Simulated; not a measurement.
# Run report: Ru, geometry relaxation

- system: Ru (P6/mmm, 1 atom in the cell)
- method: DFT, PBEsol, PAW with the program's default frozen-core files, scalar-relativistic, no spin polarisation

The structure was built on a prototype by a generator; it need not be a known phase. Its volume is 0.72 times that of the source entry. It belongs to a series of runs on one base structure; here: simple_hexagonal relaxed under pressure, PAW files.

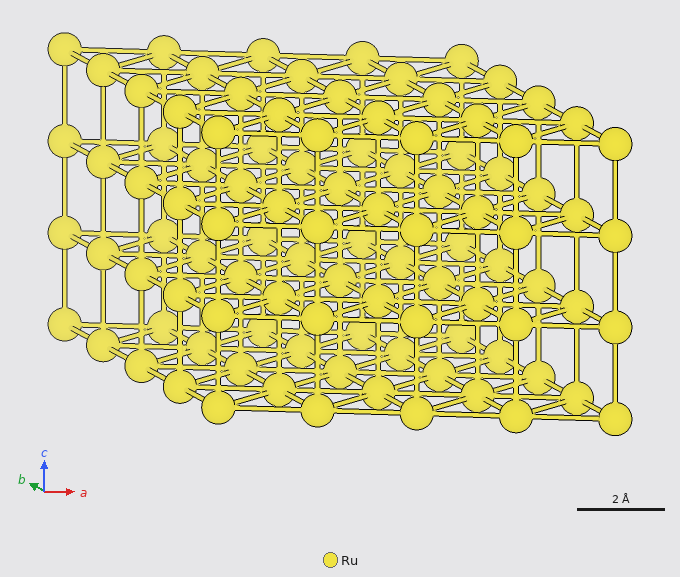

*The input geometry (ball-and-stick view of the cell of the calculation, repeated 4 × 4 × 3, seen slightly off an axis). An atom can appear more than once, as a periodic image.*

Near neighbours in the periodic cell (some may lie outside the picture): Ru has 8 Ru at 2.16 to 2.30 Å.

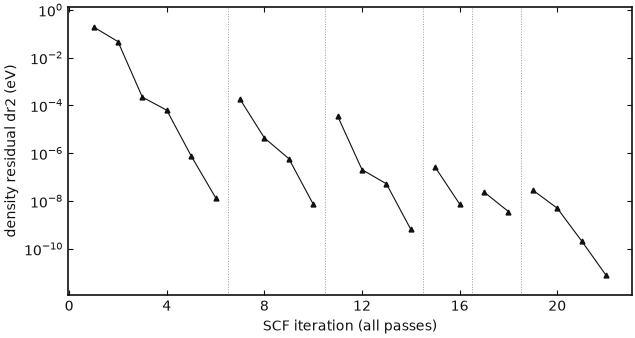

*Convergence of the self-consistent field: density residual dr2 against the SCF iteration. The dotted lines part the SCF passes of the relaxation: geometry steps, rejected trials and re-solves on a re-selected basis.*

The 6 passes take 2 to 6 iterations each, 22 in all.

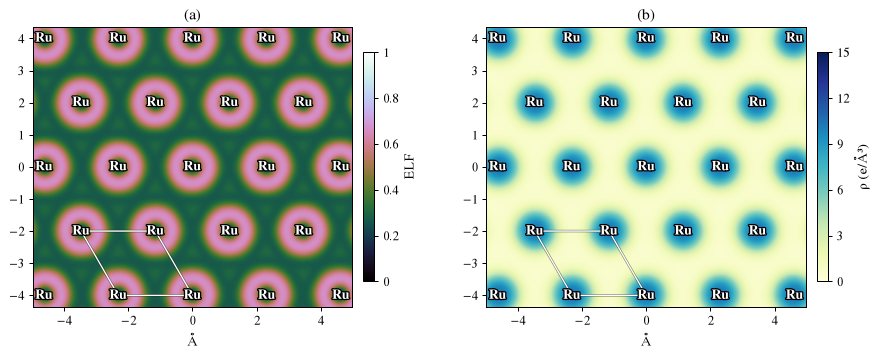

*(a) electron localisation function; (b) valence charge density (pseudo) on the (001) plane of the conventional cell.*

Atoms in the plane: Ru. Ru–Ru (2.31 Å): ρ is about 0.78 e/Å³ halfway; the ELF is about 0.25 at the midpoint; no localised pair between them. Away from the nuclei the density in this plane falls to 0.58 e/Å³ at its lowest. The strong features right at Ru lie inside the PAW spheres (semicore, d or f shells) and say nothing about bonding. Core electrons are frozen (PAW), so the fields are smoothed inside the atomic spheres.

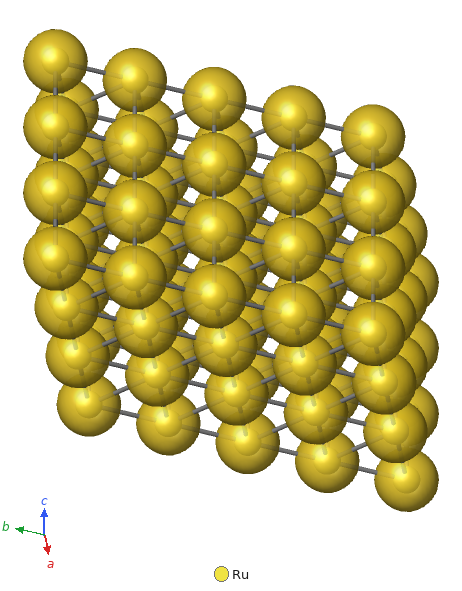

*Isosurface of the valence pseudo-density at 1.5 e/Å³ (yellow), seen at an oblique angle. Sticks mark near contacts. The outline is the cell set on symmetry axes.*

At this value the density breaks into separate islands; it holds about 70 % of the electrons treated as valence (semicore included). It is pinched off along the Ru–Ru (2.16 Å) and Ru–Ru (2.31 Å) contacts. On the grid the lowest density along these lines, outside the cores, is 1 e/Å³ (Ru–Ru, 2.16 Å) and 0.78 e/Å³ (Ru–Ru, 2.31 Å).

These pictures come from the run below.

Input file:
```yaml
crystal:
  lattice:
    - [2.3008259941, 0.0, 0.0]
    - [-1.1504129971, 1.9925737606, 0.0]
    - [0.0, 0.0, 2.1627764345]
  atoms:
    - { symbol: Ru, position: [0.0, 0.0, 0.0] }
kpoints:
  mp_grid: { grid: [19, 19, 18] }
scf:
  occupations: { method: fermi_dirac, width: 0.05 }
hamiltonian:
  xc: pbesol
  pseudopotentials: { kind: paw }
output:
  forces: true
  stress: true
  eigenvalues: true
  write_density: true
  write_potential: true
  elf: true
  volumetric_format: npy
relax:
  f_tol: 0.005
  max_steps: 40
  cell: { p_target: 240.0, stress_tol: 0.12 }
```

Command:
```bash
dft run input.yaml --threads 1 --pin off --max-ram 3584MiB --backend cpu --events-out ev --progress --plain --runs-dir out
```

The program's output:
```
Engine: dft, aarch64-unknown-linux-gnu
Pseudopotentials: kind: paw
Pseudopotential: Ru, paw, valence charge 16, recommended cutoff 420 eV (normal), Ru.paw
Functional definition: PBEsol
  exchange = pbesol_x
  correlation = pbesol_c
Crystal: 1 atoms, lattice volume = 9.915 Å³
Basis set: ecut = 420 eV, 199 PW (Γ), exchange–correlation on 32×32×30 points (8 copies of the dense FFT grid, shifted against one another)
Bands: 12, of which v1, the nominal top of the filled ones, is band 8 counted from 1 (7 counted from 0)
Symmetry: 24 space group operations
Space group: P6/mmm (ITA 191), of the structure as read, at distance tolerance 2.1e-5 Å
k-points: 400 of 6498
Non-local potential: Ru, projectors of the file, l = 0: 3, l = 1: 2, l = 2: 2, l = 3: 1
PAW form: soft (Blöchl's): semilocal exchange-correlation on the pseudo side does not see the compensation charge
PAW frozen core: Ru, regenerated for the run's functional, and the local potential with it (the file was generated under x = pbe(κ = 0.804, μ = 0.2195149727645171), c = pbe(β = 0.06672455060314922))
PAW one-centre angular grid: Ru, 590 points (default); XC on 64 Gauss nodes
Initial density: superposition of atomic densities (neutral atoms: chi_scale 0, normalization atom), corrected by the library's trained network
Initial wavefunctions: pseudopotential atomic-orbital guess
Functional: x = pbesol(κ = 0.804, μ = 0.12345679012345678), c = pbesol(β = 0.046)
SCF iter   1: F=—  HF=-5813.148983 eV  |F-HF|=—  |Δ(HF+E_count)|=         —  Δρ=4.95e-2  dr2=1.93e-1  ethr=1.77e-3  ⟨swp⟩=5.0  Hψ=27588  notcnv=0
preconditioner: auto → none  [metal: Δε(μ)=0.003 eV  Ē_g=15.166 eV  σ=0.050 eV  W_gap=0.01  n_scr=2 (ndim 8)  ℏωp=33.4 eV  f_vac=0.000  D(μ)=0.69/eV (n_scr^D=8)  sad-step TF]
SCF iter   2: F=—  HF=-5813.084071 eV  |F-HF|=—  |Δ(HF+E_count)|=   6.49e-2  Δρ=2.37e-2  dr2=4.71e-2  ethr=1.21e-3  ⟨swp⟩=2.0  Hψ=9469  notcnv=0  defer=33
SCF iter   3: F=—  HF=-5813.069403 eV  |F-HF|=—  |Δ(HF+E_count)|=   1.47e-2  Δρ=2.62e-3  dr2=2.23e-4  ethr=2.94e-4  ⟨swp⟩=2.6  Hψ=8700  notcnv=0  defer=33
SCF iter   4: F=—  HF=-5813.069796 eV  |F-HF|=—  |Δ(HF+E_count)|=   3.93e-4  Δρ=9.06e-4  dr2=6.32e-5  ethr=1.39e-6  ⟨swp⟩=2.2  Hψ=8448  notcnv=0  defer=32
SCF iter   5: F=—  HF=-5813.069792 eV  |F-HF|=—  |Δ(HF+E_count)|=   3.36e-6  Δρ=1.16e-4  dr2=7.71e-7  ethr=3.95e-7  ⟨swp⟩=2.7  Hψ=7513  notcnv=0  defer=32
SCF iter   6: F=-5813.069793 eV  HF=-5813.069793 eV  |F-HF|=4.52e-9  |Δ(HF+E_count)|=   1.78e-7  Δρ=2.28e-5  dr2=1.39e-8  ethr=6.25e-10  ⟨swp⟩=9.5  Hψ=33871  notcnv=0
SCF 1 converged in 6 iterations: F = -5813.069793 eV  dr2 = 1.39e-8
  Residual-converged pass: ⟨swp⟩=1.0  Hψ=6403  notcnv=0  max |occ|·‖R‖ = 7.1e-9 eV (tolerance 1.0e-8 eV)  dr2=1.39e-8  dr2_onsite=8.98e-9  max |Δocc| = 5.2e-10
  greatest PAW one-centre occupation: 1.000 electrons in one spin orbital (limit 2), on the Ru atom at site 0 (counted from 0), in its partial waves of l = 0
relax step   1: F+E_penalty+E_count = -5813.06979255 eV  Δ(F+E_penalty+E_count) = +0.000e0 eV  max|allowed force component| = 0.000e0 eV/Å  Δτ_max = 0.0000 Å  P = +249.545 GPa  Ω = 9.915 Å³  (6 SCF iters, dr2 threshold 1.00e-7 eV, accepted)
Crystal: 1 atoms, lattice volume = 10.072 Å³
Initial density: handed on by an earlier stage of this run
Initial wavefunctions: those handed on with the density
iter 1 solved again at ethr=1.11e-6 eV; its pass at ethr=3.10e-3 eV (dr2=1.78e-4 eV) is discarded
SCF iter   1: F=—  HF=-5813.307990 eV  |F-HF|=—  |Δ(HF+E_count)|=         —  Δρ=1.73e-3  dr2=1.83e-4  ethr=1.11e-6  ⟨swp⟩=2.3  Hψ=35879  notcnv=0
preconditioner: auto → none  [metal: Δε(μ)=0.035 eV  Ē_g=14.988 eV  σ=0.050 eV  W_gap=0.17  n_scr=2 (ndim 8)  ℏωp=33.1 eV  f_vac=0.000  D(μ)=0.66/eV (n_scr^D=8)]
SCF iter   2: F=—  HF=-5813.307967 eV  |F-HF|=—  |Δ(HF+E_count)|=   2.25e-5  Δρ=4.05e-4  dr2=4.38e-6  ethr=1.11e-6  ⟨swp⟩=2.2  Hψ=7230  notcnv=0
SCF iter   3: F=—  HF=-5813.307992 eV  |F-HF|=—  |Δ(HF+E_count)|=   2.47e-5  Δρ=1.47e-4  dr2=5.95e-7  ethr=2.74e-8  ⟨swp⟩=2.6  Hψ=7948  notcnv=0
SCF iter   4: F=-5813.307994 eV  HF=-5813.307994 eV  |F-HF|=5.97e-9  |Δ(HF+E_count)|=   2.20e-6  Δρ=1.74e-5  dr2=7.43e-9  ethr=6.25e-10  ⟨swp⟩=8.8  Hψ=32845  notcnv=0
SCF 2 converged in 4 iterations: F = -5813.307994 eV  dr2 = 7.43e-9
  Residual-converged pass: ⟨swp⟩=1.0  Hψ=6403  notcnv=0  max |occ|·‖R‖ = 7.1e-9 eV (tolerance 1.0e-8 eV)  dr2=7.43e-9  dr2_onsite=1.04e-8  max |Δocc| = 3.0e-10
relax step   2: F+E_penalty+E_count = -5813.30799402 eV  Δ(F+E_penalty+E_count) = -2.382e-1 eV  max|allowed force component| = 0.000e0 eV/Å  Δτ_max = 0.0000 Å  P = +231.062 GPa  Ω = 10.072 Å³  energy of the carried Pulay correction = -1.246e-4 eV  (4 SCF iters, dr2 threshold 1.00e-7 eV, accepted)
Crystal: 1 atoms, lattice volume = 10.000 Å³
iter 1 solved again at ethr=3.33e-7 eV; its pass at ethr=3.10e-3 eV (dr2=5.33e-5 eV) is discarded
SCF iter   1: F=—  HF=-5813.201353 eV  |F-HF|=—  |Δ(HF+E_count)|=         —  Δρ=7.27e-4  dr2=3.59e-5  ethr=3.33e-7  ⟨swp⟩=2.0  Hψ=33165  notcnv=0
preconditioner: auto → none  [metal: Δε(μ)=0.030 eV  Ē_g=15.078 eV  σ=0.050 eV  W_gap=0.14  n_scr=2 (ndim 8)  ℏωp=33.2 eV  f_vac=0.000  D(μ)=0.65/eV (n_scr^D=8)]
SCF iter   2: F=—  HF=-5813.201364 eV  |F-HF|=—  |Δ(HF+E_count)|=   1.14e-5  Δρ=9.32e-5  dr2=2.06e-7  ethr=2.25e-7  ⟨swp⟩=2.0  Hψ=6994  notcnv=0
SCF iter   3: F=—  HF=-5813.201367 eV  |F-HF|=—  |Δ(HF+E_count)|=   2.11e-6  Δρ=4.38e-5  dr2=5.26e-8  ethr=6.25e-10  ⟨swp⟩=8.7  Hψ=32738  notcnv=0
SCF iter   4: F=-5813.201367 eV  HF=-5813.201367 eV  |F-HF|=1.03e-10  |Δ(HF+E_count)|=   5.18e-7  Δρ=4.70e-6  dr2=6.45e-10  ethr=3.29e-10  ⟨swp⟩=7.7  Hψ=26301  notcnv=0
SCF 3 converged in 4 iterations: F = -5813.201367 eV  dr2 = 6.45e-10
relax step   3: F+E_penalty+E_count = -5813.20136708 eV  Δ(F+E_penalty+E_count) = +1.066e-1 eV  max|allowed force component| = 0.000e0 eV/Å  Δτ_max = 0.0000 Å  P = +239.449 GPa  Ω = 10.000 Å³  energy of the carried Pulay correction = -7.063e-5 eV  (4 SCF iters, dr2 threshold 1.00e-7 eV, accepted)
Crystal: 1 atoms, lattice volume = 9.995 Å³
iter 1 solved again at ethr=2.35e-9 eV; its pass at ethr=3.10e-3 eV (dr2=3.76e-7 eV) is discarded
SCF iter   1: F=—  HF=-5813.194563 eV  |F-HF|=—  |Δ(HF+E_count)|=         —  Δρ=6.68e-5  dr2=2.59e-7  ethr=2.35e-9  ⟨swp⟩=2.2  Hψ=32251  notcnv=0
preconditioner: auto → none  [metal: Δε(μ)=0.027 eV  Ē_g=15.083 eV  σ=0.050 eV  W_gap=0.13  n_scr=2 (ndim 8)  ℏωp=33.2 eV  f_vac=0.000  D(μ)=0.65/eV (n_scr^D=8)]
SCF iter   2: F=-5813.194580 eV  HF=-5813.194580 eV  |F-HF|=1.05e-8  |Δ(HF+E_count)|=   1.62e-5  Δρ=1.78e-5  dr2=7.49e-9  ethr=6.25e-10  ⟨swp⟩=6.0  Hψ=27472  notcnv=0
SCF 4 converged in 2 iterations: F = -5813.194580 eV  dr2 = 7.49e-9
relax step   4: F+E_penalty+E_count = -5813.19457954 eV  Δ(F+E_penalty+E_count) = +6.788e-3 eV  max|allowed force component| = 0.000e0 eV/Å  Δτ_max = 0.0000 Å  P = +239.990 GPa  Ω = 9.995 Å³  energy of the carried Pulay correction = -6.767e-5 eV  (2 SCF iters, dr2 threshold 1.00e-7 eV, accepted)
iter 1 solved again at ethr=1.29e-10 eV; its pass at ethr=3.10e-3 eV (dr2=2.07e-8 eV) is discarded
SCF iter   1: F=—  HF=-5813.194446 eV  |F-HF|=—  |Δ(HF+E_count)|=         —  Δρ=2.91e-5  dr2=2.39e-8  ethr=1.29e-10  ⟨swp⟩=2.2  Hψ=32000  notcnv=0
preconditioner: auto → none  [metal: Δε(μ)=0.026 eV  Ē_g=15.083 eV  σ=0.050 eV  W_gap=0.13  n_scr=2 (ndim 8)  ℏωp=33.2 eV  f_vac=0.000  D(μ)=0.65/eV (n_scr^D=8)]
SCF iter   2: F=-5813.194462 eV  HF=-5813.194462 eV  |F-HF|=3.18e-9  |Δ(HF+E_count)|=   1.62e-5  Δρ=1.25e-5  dr2=3.62e-9  ethr=1.29e-10  ⟨swp⟩=8.3  Hψ=26496  notcnv=0
SCF 5 converged in 2 iterations: F = -5813.194462 eV  dr2 = 3.62e-9
relax step   5: F+E_penalty+E_count = -5813.19446197 eV  Δ(F+E_penalty+E_count) = +1.176e-4 eV  max|allowed force component| = 0.000e0 eV/Å  Δτ_max = 0.0000 Å  P = +240.000 GPa  Ω = 9.995 Å³  energy of the carried Pulay correction = -6.773e-5 eV  (2 SCF iters, dr2 threshold 5.32e-8 eV, accepted)
Initial wavefunctions: pseudopotential atomic-orbital guess (no wavefunctions were taken with the density)
iter 1 solved again at ethr=2.51e-8 eV; its pass at ethr=3.10e-3 eV (dr2=4.02e-6 eV) is discarded
SCF iter   1: F=—  HF=-5813.194511 eV  |F-HF|=—  |Δ(HF+E_count)|=         —  Δρ=4.55e-5  dr2=2.85e-8  ethr=2.51e-8  ⟨swp⟩=3.0  Hψ=41214  notcnv=0
SCF iter   2: F=—  HF=-5813.194529 eV  |F-HF|=—  |Δ(HF+E_count)|=   1.72e-5  Δρ=2.04e-5  dr2=5.01e-9  ethr=1.78e-10  ⟨swp⟩=2.1  Hψ=7329  notcnv=0
SCF iter   3: F=—  HF=-5813.194529 eV  |F-HF|=—  |Δ(HF+E_count)|=   4.69e-9  Δρ=3.08e-6  dr2=2.12e-10  ethr=3.13e-11  ⟨swp⟩=2.1  Hψ=7562  notcnv=0
SCF iter   4: F=-5813.194529 eV  HF=-5813.194529 eV  |F-HF|=7.28e-12  |Δ(HF+E_count)|=  9.46e-11  Δρ=6.39e-7  dr2=7.77e-12  ethr=1.00e-12  ⟨swp⟩=6.2  Hψ=21851  notcnv=0
SCF 6 converged in 4 iterations: F = -5813.194529 eV  dr2 = 7.77e-12
relax step   6: F+E_penalty+E_count = -5813.19452872 eV  Δ(F+E_penalty+E_count) = -6.674e-5 eV  max|allowed force component| = 0.000e0 eV/Å  Δτ_max = 0.0000 Å  P = +239.992 GPa  Ω = 9.995 Å³  stress off target by 9.37e-3 GPa  SCF on the basis re-selected at this cell (its energy is not comparable with the rows above)  (4 SCF iters)
basis re-selected at this cell: Δ(F+E_penalty+E_count) = -6.674e-5 eV, ΔP = -0.008 GPa vs the last step (what re-selecting the basis moved, of the pressure what is left beyond the Pulay correction that the steps carried, after the strain that the cell walked since its last selection, with what the two solves' SCF thresholds leave and, on support functions, any second-order correction that the steps lacked; it is no measure of the basis error at this ecutwfc). This SCF's stress stands 9.37e-3 GPa from its target on what of the cell is left free (relax.cell.stress_tol is 1.20e-1 GPa) and its largest allowed force component is 0.00e0 eV/Å (relax.f_tol is 5.00e-3 eV/Å): within both
SCF converged after 4 iterations
Free energy (F): -5813.194529 eV
Harris-Foulkes:  -5813.194529 eV  (|F-HF|=7.28e-12)
Internal energy: -5813.189055 eV  (E = F + TS)
E sigma→0 (E₀):  -5813.191792 eV
Entropy (-TS):   -0.005474 eV (-5.474 meV/atom)
Fermi energy:    33.820918 eV
--- Per-component energies (eV) ---
  E_band       = 91.937706
  E_kinetic    = 538.196825
  E_local      = -991.043619  (includes V_loc(G=0)·N_el)
  E_nonlocal   = 352.960376
  E_hartree    = 333.534709
  E_xc         = -195.834927
  E_vxc        = -247.152352  (∫ρ·V_xc dr)
  E_paw        = -3403.483131  (= ΣΔE_a)
  E_vpaw       = -228.092657  (= ΣTr[D̂ρ^β])
  E_aug_tail   = -0.000204  (compensation charges beyond the density's cutoff)
  E_ewald      = -2447.772380
  E_core_change = 0.253296  (= ΣΔE_core)
  E_smearing   = -0.005474  (= −TS)
  E_closure    = 0.000000  (closes the sum)
  Σ components = -5813.194529   (vs F -5813.194529, Δ=0.00e0)
--- Forces (eV/Å), atoms counted from 1 ---
  atom   1  Ru     0.00000000    -0.00000000     0.00000000
  max |Σ_I F_I| component: 4.11e-33 eV/Å
--- Stress (GPa, compression-positive) ---
      239.990635       0.000000       0.000000
        0.000000     239.990635       0.000000
        0.000000       0.000000     239.996075
  P = ⅓ Tr σ = 239.9924 GPa (2399.924 kbar)
--- Band table (eV; the first three rows and the last of 400) ---
  k-point 0: bands = ["-40.4996", "-8.6576", "-8.6576", "-8.4559", "24.0042", "24.5394", "29.4819", "29.4819", "37.2976", "37.2976", "47.7803", "53.7927"]
  k-point 1: bands = ["-40.4799", "-8.6464", "-8.6464", "-8.5894", "24.0866", "24.8148", "29.5162", "29.5162", "37.0838", "37.0838", "47.8613", "53.1618"]
  k-point 2: bands = ["-40.4229", "-8.9658", "-8.6141", "-8.6141", "24.3062", "25.6315", "29.6160", "29.6160", "36.5002", "36.5002", "48.1017", "51.6687"]
  k-point 399: bands = ["-39.0873", "-11.5691", "-10.5324", "-10.2299", "24.7416", "25.5933", "30.8309", "31.9720", "39.1527", "49.2768", "51.6421", "52.9689"]
--- Relaxed structure (5 steps of the walk, 5 accepted, 1 SCFs on fresh bases) ---
  F+E_penalty+E_count = -5813.19452872 eV   max|allowed force component| = 0.000e0 eV/Å   (the final SCF, on the basis selected at the relaxed cell)
  cell:  # Å, volume = 9.9951 Å³
    - [2.3138804158418695, 2.9031191834402744e-11, 0.0]
    - [-1.1569402079460764, 2.0038792214238446, 0.0]
    - [0.0, 0.0, 2.155638180780896]
  atoms:
    - { symbol: Ru, position: [0.0, 0.0, 0.0] }
```

File rho_z.tsv:
```
# z_ang	rho[e/angstrom^3]
# format = dft-planar-average/11
# lattice	2.313880416	0.000000000	0.000000000
# lattice	-1.156940208	2.003879221	0.000000000
# lattice	0.000000000	0.000000000	2.155638181
# sites	1
# site	44	0.000000000	0.000000000	0.000000000
0.000000	3.054997e0
0.143709	2.905229e0
0.287418	2.485116e0
0.431128	1.892849e0
0.574837	1.292547e0
0.718546	8.362075e-1
0.862255	5.815801e-1
1.005964	4.848233e-1
1.149674	4.848233e-1
1.293383	5.815801e-1
1.437092	8.362075e-1
1.580801	1.292547e0
1.724511	1.892849e0
1.868220	2.485116e0
2.011929	2.905229e0
```

Trajectory as extended XYZ (Å, eV, eV/Å), 6 frames, from step=1 to step=6:
```
1
Lattice="2.3008 0.0000 0.0000 -1.1504 1.9926 0.0000 0.0000 0.0000 2.1628" Properties=species:S:1:pos:R:3:forces:R:3 step=1 energy=-5813.06979 pressure_GPa=249.55
Ru    0.0000    0.0000    0.0000    0.0000   0.0000   0.0000
1
Lattice="2.3201 0.0000 0.0000 -1.1600 2.0092 0.0000 0.0000 0.0000 2.1607" Properties=species:S:1:pos:R:3:forces:R:3 step=2 energy=-5813.30799 pressure_GPa=231.06
Ru    0.0000    0.0000    0.0000    0.0000   0.0000   0.0000
1
Lattice="2.3138 0.0000 0.0000 -1.1569 2.0039 0.0000 0.0000 0.0000 2.1567" Properties=species:S:1:pos:R:3:forces:R:3 step=3 energy=-5813.20137 pressure_GPa=239.45
Ru    0.0000    0.0000    0.0000    0.0000   0.0000   0.0000
1
Lattice="2.3138 0.0000 0.0000 -1.1569 2.0038 0.0000 0.0000 0.0000 2.1558" Properties=species:S:1:pos:R:3:forces:R:3 step=4 energy=-5813.19458 pressure_GPa=239.99
Ru    0.0000    0.0000    0.0000    0.0000   0.0000   0.0000
1
Lattice="2.3139 0.0000 0.0000 -1.1569 2.0039 0.0000 0.0000 0.0000 2.1556" Properties=species:S:1:pos:R:3:forces:R:3 step=5 energy=-5813.19446 pressure_GPa=240.00
Ru    0.0000    0.0000    0.0000    0.0000   0.0000   0.0000
1
Lattice="2.3139 0.0000 0.0000 -1.1569 2.0039 0.0000 0.0000 0.0000 2.1556" Properties=species:S:1:pos:R:3:forces:R:3 step=6 energy=-5813.19453 pressure_GPa=239.99
Ru    0.0000    0.0000    0.0000    0.0000   0.0000   0.0000
```

Key numbers:

```csv
quantity,value
outcome,converged
space group (tolerance 0.01 Å),P6/mmm (191)
electrons treated,16
free energy,−5813.1945 eV
Fermi energy,33.821 eV
pressure,239.99 GPa
final volume,10.00 Å³
largest force (length of the vector) at the end,under 0.001 eV/Å
final cell,"a = 2.314 Å, b = 2.314 Å, c = 2.156 Å, α = 90.00°, β = 90.00°, γ = 120.00°"
hardware,"1 thread of Arm Neoverse V2, 112 GiB of memory available, shared host"
wall time,19 s
peak memory,0.34 GiB
```

Notes:

The cell was relaxed to the target pressure of the input; what is minimised is then the enthalpy E + pV.
